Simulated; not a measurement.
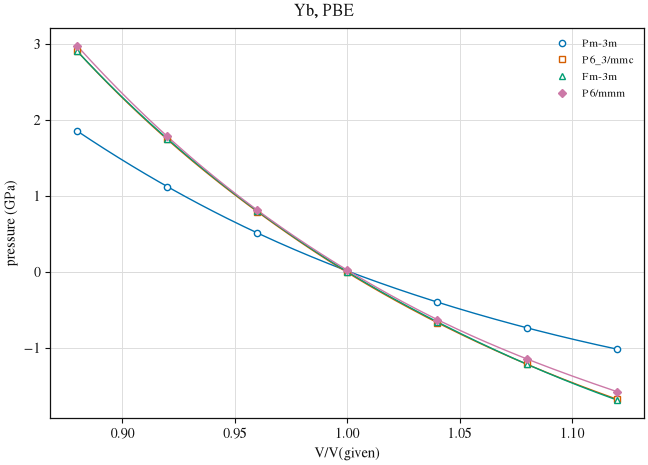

Caption: Pressure against V/V(given), with one curve for each structure, for Yb.

Settings that differ: Pm-3m: k mesh 11×11×11; P6_3/mmc: k mesh 16×16×9; Fm-3m: k mesh 17×17×17; P6/mmm: k mesh 8×8×12; V(given) differs: Pm-3m 38.94 Å³/atom, P6_3/mmc 35.53 Å³/atom, Fm-3m 35.77 Å³/atom, P6/mmm 35.33 Å³/atom.

The fitted equilibrium volumes, smallest first, are P6/mmm 35.04, P6_3/mmc 35.38, Fm-3m 35.62, Pm-3m 38.41 Å³/atom. The fitted bulk moduli, smallest first, are Pm-3m 11.0, P6_3/mmc 18.0, P6/mmm 18.2, Fm-3m 18.5 GPa. For Pm-3m, the pressure falls from 1.85 GPa at V/V(given) 0.88 to −1.02 GPa at 1.12, and changes sign near 1.00. For P6_3/mmc, the pressure falls from 2.90 GPa at V/V(given) 0.88 to −1.68 GPa at 1.12, and changes sign near 1.00. For Fm-3m, the pressure falls from 2.90 GPa at V/V(given) 0.88 to −1.69 GPa at 1.12, and changes sign near 1.00.

How it was computed, with an electronic-structure code: plane-wave DFT, scalar-relativistic PAW made under PBE with cores redone for the functional, no dispersion; the given relaxed cell is scaled uniformly, energy at zero smearing counts from the unscaled cell, pressure at the given Fermi-Dirac smearing is positive in compression. Level: PBE, no spin polarisation.

- wave cutoff: 420 eV
- smearing width: 0.1 eV

Timing: 28 timed runs behind this (PBE equation of state) took 1.9 to 39 s of wall time each (median 17 s), on one thread (processor not recorded). The program was a development build.
